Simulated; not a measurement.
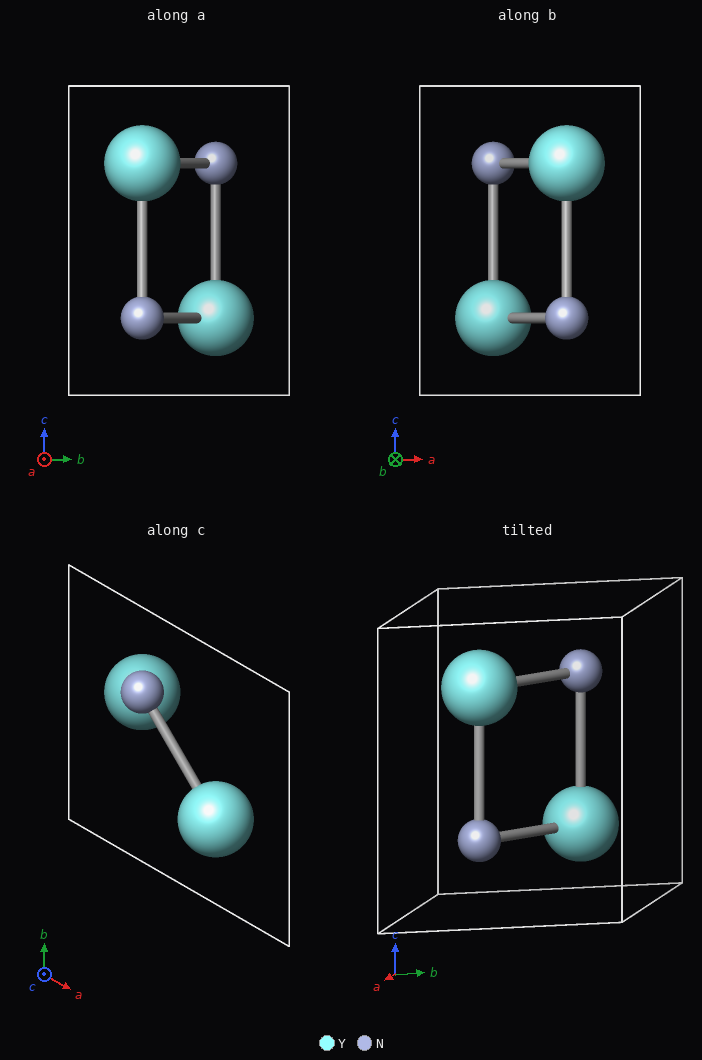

View along the a axis, along the b axis, along the c axis and slightly off an axis, drawn as a ball-and-stick model. Atoms at the boundary of the conventional unit cell (the box) are drawn once for each face, edge or corner they touch.

Lattice parameters: a = 4.046 Å, b = 4.046 Å, c = 4.920 Å, α = 90.00°, β = 90.00°, γ = 120.00°.

Convert the drawing into a table of Wyckoff sites.

Answer. Space group P6_3/mmc (No. 194).
```csv
atom,site,x,y,z
Y,2c,0.6667,0.3333,0.7500
N,2d,0.6667,0.3333,0.2500
```

The structure comes from a structure type filled with these elements by a generator (whether the compound takes this form wasn't checked). It was relaxed at fixed volume with the program, DFT PBEsol, scalar-relativistic, plane waves, PAW.

At this level of theory the cell isn't at rest (stretched, at -5 GPa), so its distances can differ from those at equilibrium, the more so the softer the solid.

Timing: the PBEsol fixed-volume relaxation behind this (4 atoms in its input) took 10 s (wall time) on 4 threads (processor not recorded). The program was a development build.
